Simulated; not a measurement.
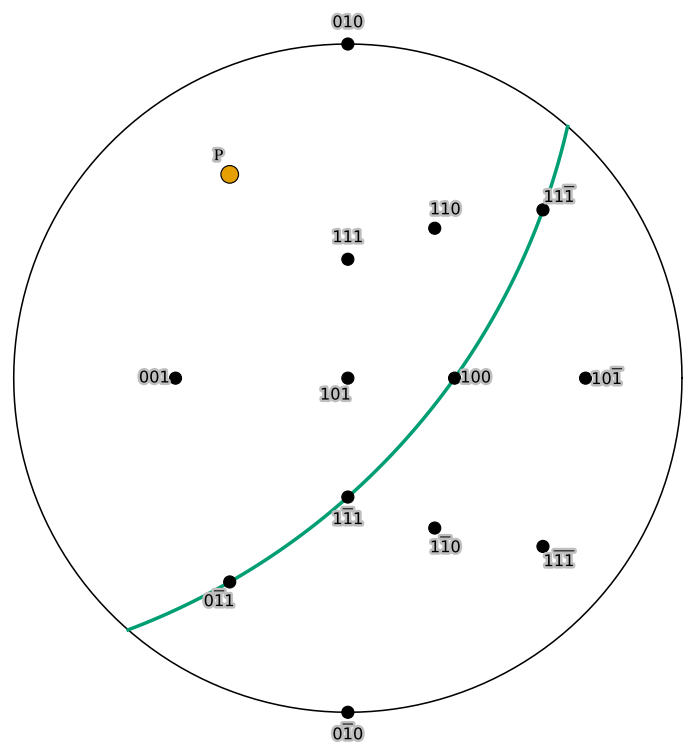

Crystal: Hg2TeSe, coordinates from a relaxation with DFT, r2SCAN, plane waves, PAW; the starting structure was generated, so it need not be a known form of this composition. Stereographic projection of plane normals (upper hemisphere) centred on (1 0 1). Geometry calculated from the standardised cell; symmetry tolerance 0.002 Å.

a = 4.522 Å, b = 4.522 Å, c = 6.356 Å, α = 90.00°, β = 90.00°, γ = 90.00°.

**Index the pole marked P.**

P is (0 1 1), 70.4° from the centre.

**Which zone does the coloured great circle trace?**

The zone [0 1 1]: its poles satisfy k + l = 0.

**What is the angle between the normals of (0 1 1) and (1 −1 −1), and what are their d_hkl = 1/|g|?**

140.8°; d = 3.685 Å and 2.856 Å.

Timing: the r2SCAN relaxation behind this (4 atoms in its input) needed 93 s on 2 threads (processor not recorded). The program was a development build.
